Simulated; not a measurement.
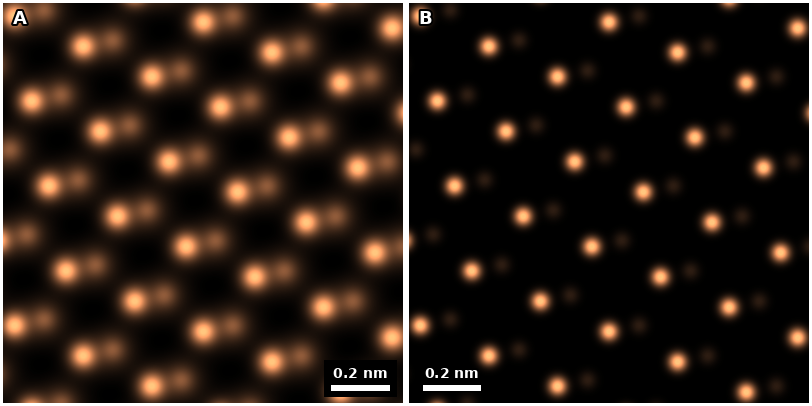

Two simulated images of the same area of LiF (F-43m, No. 216) along [110], with a probe of 0.50 Å. One is incoherent Z contrast (Z^1.8 per atom), the other the projected potential of neutral atoms blurred by the probe (iDPC-like, thin sample). Brightness is counted from the darkest point of the image. Structure: the input geometry of an electronic-structure calculation (not necessarily at equilibrium); the starting structure was generated, so it need not be a known form of this composition.

Q: Which panel is which, and how can one tell?

B is the Z-contrast image and A the potential image. The columns of 1 Li per repeat reach about 14 % of the brightest peak (1 F) in B but about 45 % in A, mainly since the potential grows much more slowly with atomic number.
